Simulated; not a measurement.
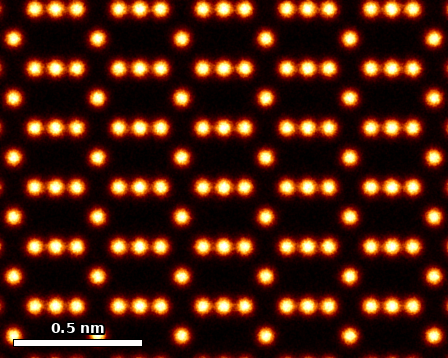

Dark-field STEM-like image of ZnCu3 (Pm-3n, No. 223). The image is simulated as a sum over atoms of Z^1.6, blurred by a 0.50 Å probe (no channelling). The probe carries 15 % of its weight in a tail 2.5 times as wide. Shot noise was added. Structure: the end point of a relaxation with DFT PBE, scalar-relativistic, plane waves, PAW; the starting structure was generated, so it need not be a known form of this composition.

```
Zn Cu
1.0
     4.67375    0.00000    0.00000
     0.00000    4.67375    0.00000
     0.00000    0.00000    4.67375
Zn Cu
2 6
Cartesian
  0.0000 0.0000 0.0000
  2.3369 2.3369 2.3369
  0.0000 2.3369 1.1684
  0.0000 2.3369 3.5053
  1.1684 0.0000 2.3369
  3.5053 0.0000 2.3369
  2.3369 3.5053 0.0000
  2.3369 1.1684 0.0000
```

> Which beam direction gives this image, [210], [111], [001] or [110]? (Directions equivalent by symmetry count as one.)

[110]. The projected cells are 2.09 × 4.67 Å, 90° for [210]; 3.82 × 3.82 Å, 120° for [111]; 4.67 × 4.67 Å, 90° for [001]; 2.34 × 3.30 Å, 90° for [110], and the image repeats as the [110] one does.

Timing: the PBE cell relaxation behind this (8 atoms in its input) took 2 min of wall time on one thread (processor not recorded). The command was `dft run input.yaml --threads 1 --pin off --max-ram 2560MiB --backend cpu --events-out ev --progress --plain --runs-dir out`. The program was a development build.
